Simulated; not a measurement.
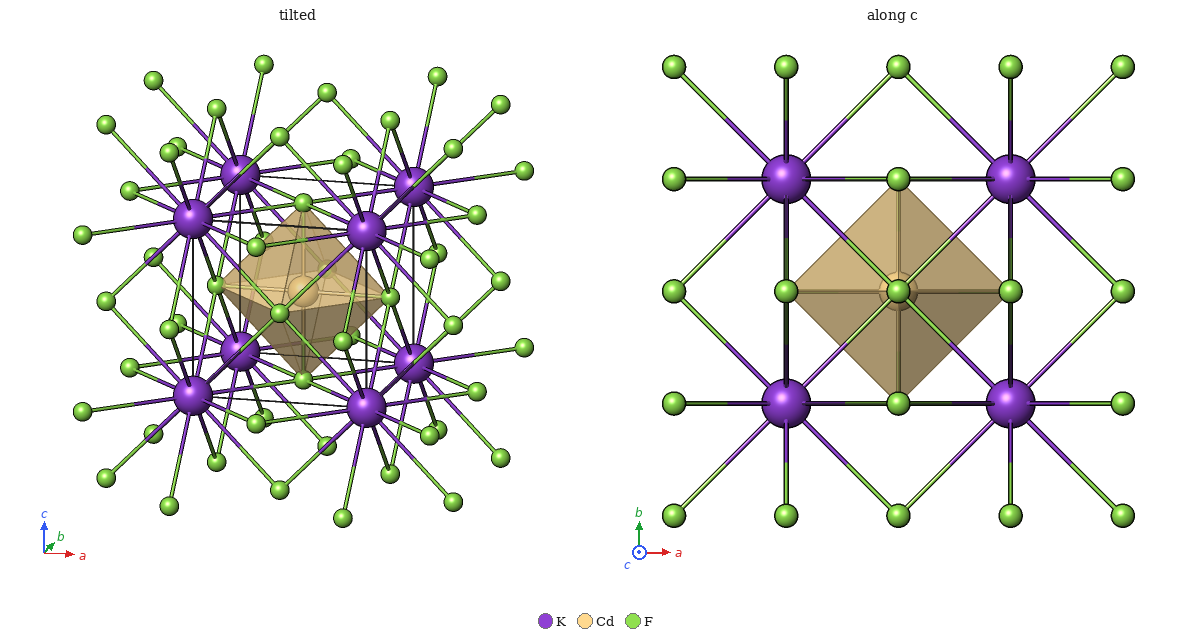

The image is a polyhedral drawing of a crystal, viewed slightly off an axis and along the c axis. Atoms at the boundary of the unit cell (the box) are drawn once for each face, edge or corner they touch. Some neighbours outside the box are added.

KCdF3, a = 4.342 Å, b = 4.342 Å, c = 4.410 Å, α = 90.00°, β = 90.00°, γ = 90.00°. Strictly the space group is P4/mmm (No. 123, within 0.01 Å). It is a distorted form of a primitive cubic structure, space group Pm-3m (No. 221) within 0.25 Å: cubic perovskite. It derives from a structure type filled with these elements by a generator (whether the compound takes this form wasn't checked). The cell was then strained or its atoms displaced on purpose. A calculation with the program used it as input.

This one geometry was computed with an electronic-structure code (DFT, plane waves, PAW) at three levels of theory: HSE06, r2SCAN and PBE. It was relaxed with r2SCAN and then strained.

Q: Which level gives the highest pressure at this volume, and what does that say about its equilibrium volume?

A: Highest: PBE (4.2 GPa), which points to the largest equilibrium volume. Lowest, with the smallest volume: r2SCAN (1.0 GPa). Levels within 0.5 GPa of each other can't be told apart.

Q: How does the band gap change with the level of theory?

A: PBE: a gap of 3.08 eV, indirect; r2SCAN: a gap of 3.79 eV, indirect; HSE06: a gap of 5.07 eV, indirect.

Q: Collect the results in a table.

A:
| level | cutoff (eV) | k-mesh of the run's cell | gap (eV) | pressure (GPa) |
| --- | --- | --- | --- | --- |
| HSE06 | 420 | 4×4×4 | 5.07 | 2.2 |
| r2SCAN | 500 | 6×6×6 | 3.79 | 1.0 |
| PBE | 420 | 6×6×6 | 3.08 | 4.2 |

Gaps are taken on the k-mesh or band path of each run.

Wall times with 5 atoms in the input: PBE single point, 7.7 s; r2SCAN single point, 19 s; HSE06 single point, 2.9 min. They ran on 2 threads (processor not recorded). Each time covers all that its run computed. The program was a development build.
